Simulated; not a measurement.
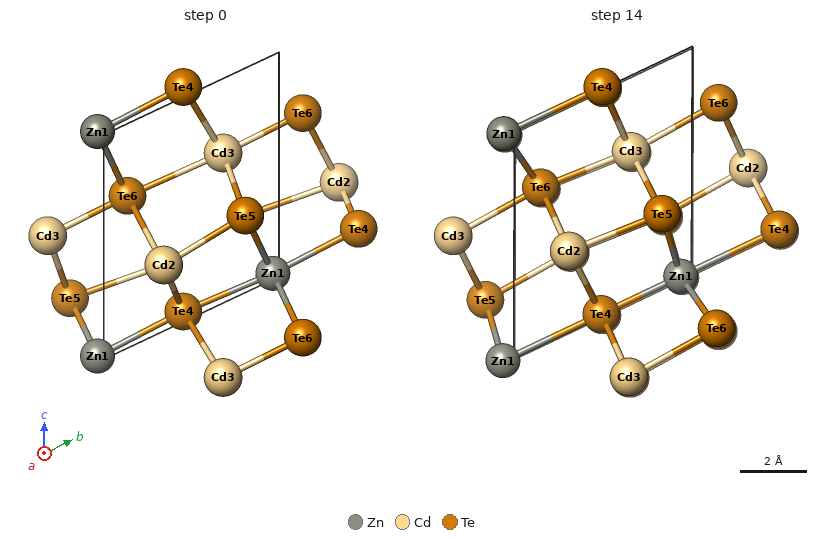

The structure of solid ZnCd2Te3 (built on the NaPr2Se3-71 type type) before (left) and after (right) a relaxation, at one scale.

A ball-and-stick model of the cell of the calculation, reduced to other axes, seen along the a axis. Lengths and directions refer to the drawn axes.

Case: shaken.

All numbers below come from an electronic-structure code, DFT, PBEsol, plane waves, PAW. Set-up: plane-wave cutoff 420 eV; k-point mesh 6 × 6 × 6; occupations fermi dirac; smearing width 0.05 eV; no spin polarisation; cell and atoms relaxed; force threshold 0.01 eV/Å; at most 120 steps.

Q: Describe what moved and what it gained.

A: Over 13 accepted moves (14 points after the start) the energy falls by 165 meV per atom. Largest force component: 3.2 eV/Å at the start, 0.0047 eV/Å at the end. The pressure goes from 4.30 to −0.02 GPa. The SCF was repeated once at an unchanged geometry on a basis and grid sized afresh for the cell, which shifted the energy by 0.1 meV per atom at most. The atom that moves furthest relative to the cell is Cd2 (0.40 Å roughly along [−2 −1 2]). Largest moves by element: Cd 0.40 Å, Te 0.27 Å, Zn 0.24 Å. The drawn cell changes as follows: a 4.111 → 4.087 Å (−0.6 %), b 5.957 → 6.049 Å (+1.5 %), c 7.153 → 7.246 Å (+1.3 %), α 65.6° → 65.3°, β 74.7° → 73.6°, γ 89.7° → 90.0°; the volume changes by +1.3 %. Among the contacts that change: Cd2–Te4 2.422 → 2.960 Å, Cd2–Te6 3.387 → 2.977 Å, Zn1–Te4 2.970 → 3.349 Å, Cd3–Te6 2.745 → 3.077 Å. Among the angles between lasting bonds that change: Cd2–Te4–Cd2 105.6° → 87.3°, Te4–Cd2–Te4 105.6° → 87.3°, Te4–Cd2–Te6 160.0° → 178.0°. Within 0.06 Å the space group is P1 at the start and Imm2 at the end; at a tighter tolerance small leftover displacements or strains of the cell lower it.

Timing: the PBEsol relaxation behind this (6 atoms in its input) took 10 min on 2 threads of Arm Neoverse V2, with a peak memory of 1 GiB. Launch command: `dft run input.yaml --threads 2 --pin off --max-ram 2211MiB --backend cpu --events-out ev --progress --plain --runs-dir out`. The host was shared, so the time is rough. The program was a development build.
